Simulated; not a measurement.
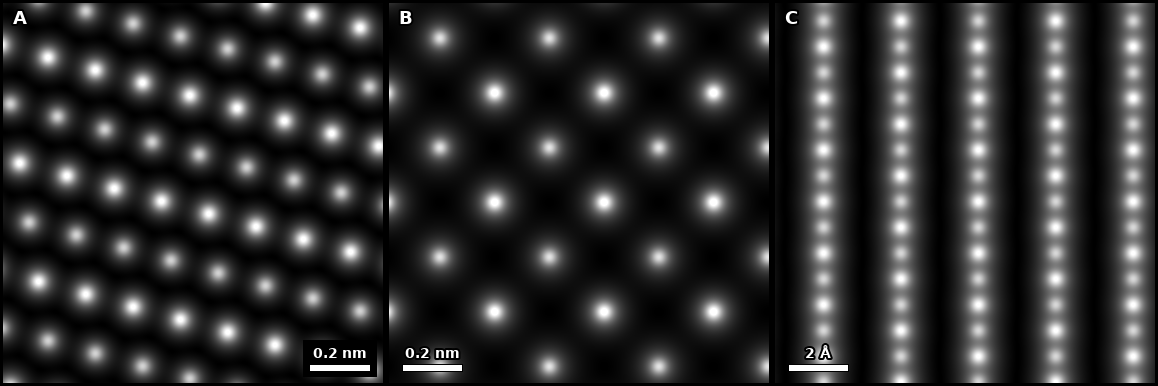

Three views of ThI$_{2}$ (Fm-3m, No. 225) along different zone axes. Computed as the sum of neutral-atom potentials (tabulated electron scattering factors, B = 0.5 Å²) projected along the beam and smoothed by 0.25 Å; brighter is more positive. The display is stretched by a gamma of 0.7; percentages refer to the linear signal. Atomic positions: the input geometry of a calculation; the starting structure was generated, so it need not be a known form of this composition.

```cif
data_structure
_symmetry_space_group_name_H-M 'Fm-3m'
_symmetry_Int_Tables_number 225
_cell_length_a 7.4900
_cell_length_b 7.4900
_cell_length_c 7.4900
_cell_angle_alpha 90.000
_cell_angle_beta 90.000
_cell_angle_gamma 90.000
_cell_volume 420.19
loop_
_atom_site_label
_atom_site_type_symbol
_atom_site_symmetry_multiplicity
_atom_site_Wyckoff_symbol
_atom_site_fract_x
_atom_site_fract_y
_atom_site_fract_z
_atom_site_occupancy
Th1 Th 4 a 0.00000 0.00000 0.00000 1
I1 I 8 c 0.25000 0.75000 0.75000 1
```

Q: Match the panels to the zone axes [001], [210] and [221].

A is [210]: projected cell 1.67 × 3.74 Å, 90°, plane group p2mm. B is [001]: projected cell 3.74 × 3.74 Å, 90°, plane group p4mm. C is [221]: projected cell 1.77 × 2.79 Å, 108°, plane group c2mm.

A run of the PBEsol single point behind this (3 atoms in its input) needed 14 s (wall time) on 4 threads of Arm Neoverse N1. Command: `dft run input.yaml --threads 4 --pin off --max-ram 4096MiB --backend cpu --events-out ev --progress --plain --runs-dir out`. The host was shared, and the program was a development build.
